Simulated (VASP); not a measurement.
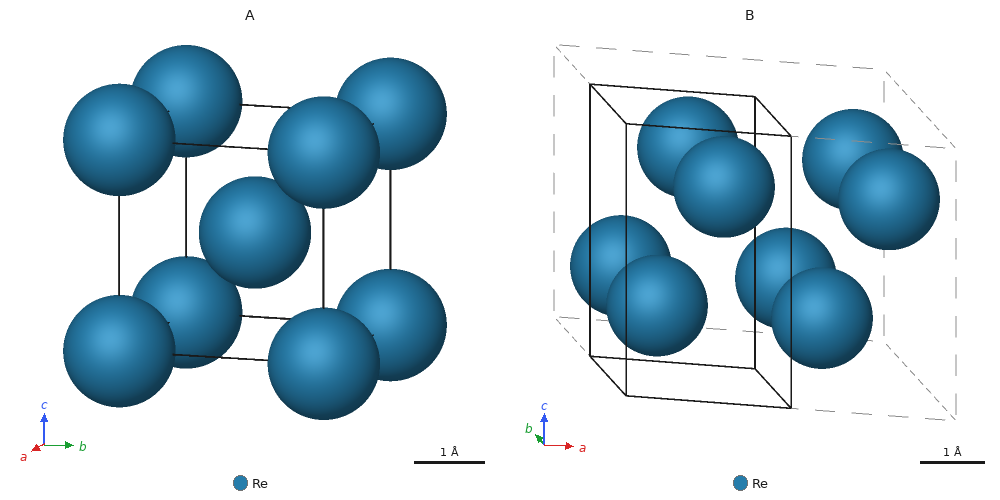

Two structures of Re, each relaxed (cell and atoms) at zero pressure; conventional cells in solid outline, small ones repeated, each panel with its own scale. Alike in all runs: VASP 6.6.1; functional LDA; VASP's PAW LDA potentials, release 64 (Re); cutoff 600 eV; occupations gaussian, width 0.1 eV; no spin polarisation; no spin-orbit coupling.

> Name the structure in each panel.

A: body-centred cubic (W type), Im-3m; B: hexagonal close-packed (Mg type), P6₃/mmc.

> Which of these is lowest in energy, and how far above it do the others lie?

B, then A (+347 meV/atom), static energies at zero smearing.

> Collect the results in a table.

| panel | space group | E − E(lowest) (meV/atom) | volume (Å³/atom) |
| --- | --- | --- | --- |
| B | P6₃/mmc | 0 | 14.4 |
| A | Im-3m | 347 | 14.5 |

The starts are database entries or structure types tried for this composition, and the most stable form need not be among them.

Caveat: spin-orbit coupling is left out, which matters for Re, if less for volumes and forces than for levels.

Of two timed runs behind this (LDA cell relaxation), the shorter took 40 s of wall time and the longer 3.9 min, on one MPI rank of Intel Xeon Platinum 8375C (Ice Lake) or Intel Xeon Platinum 8488C (Sapphire Rapids). Launch command: `mpirun -np 1 vasp_std > vasp.out`. The hosts were shared with other jobs.
